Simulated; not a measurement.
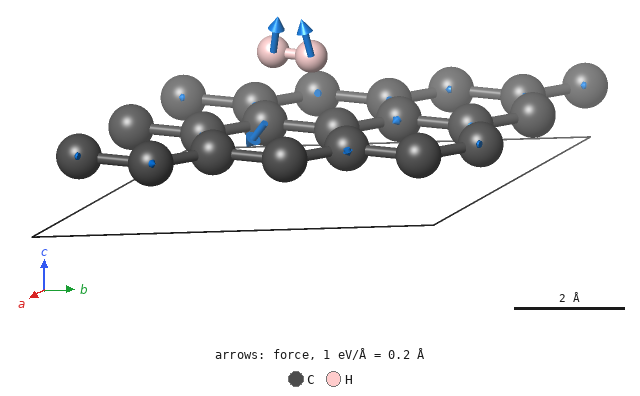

Starting geometry of a slab of composition HC9 with the computed forces as blue arrows. The picture is a ball-and-stick view of the cell of the calculation, outlined in the plane, without the vacuum (origin shifted), seen slightly off an axis.

It is H2 on graphene monolayer, set down by a guess. The run prepares the start of a later molecular dynamics calculation, from a guessed geometry.

Level of theory: DFT r2SCAN-D3(BJ), scalar-relativistic, plane waves, PAW. Set-up: plane-wave cutoff 500 eV; k-point mesh 2 × 2 × 1; occupations fermi dirac; smearing width 0.05 eV; no spin polarisation; atoms relaxed in a fixed cell; force threshold 0.08 eV/Å; at most 25 steps.

### Is this structure relaxed? If not, where do the atoms go?

It isn't relaxed: the largest force vector, on H atoms, is 3.70 eV/Å. The final displacements follow the starting forces only in part (cosine between the two patterns 0.71). After 9 geometry steps the energy has fallen by 2.979 eV per cell of the calculation. Largest force component: 3.6 eV/Å at the start, 0.079 eV/Å at the end. The largest move relative to the structure's centre is that of an H atom, 1.52 Å at 15° to the normal (+c side). Largest moves by element: H 1.52 Å, C 0.16 Å. The lattice vectors keep their values. Near-neighbour distances that change, for instance: H–H 0.780 → 0.744 Å, C–C 1.424 → 1.439 Å, C–C 1.424 → 1.415 Å. Cost: 3.3 min on 2 threads of AMD EPYC 7R43 64-Core Processor (Zen 3), with other jobs on the host, peak memory 1.3 GiB.

Limits of the set-up: the program's low-accuracy preset was used; the periodic images lie only 7.4 Å apart, so the values are limited by the cell's size.
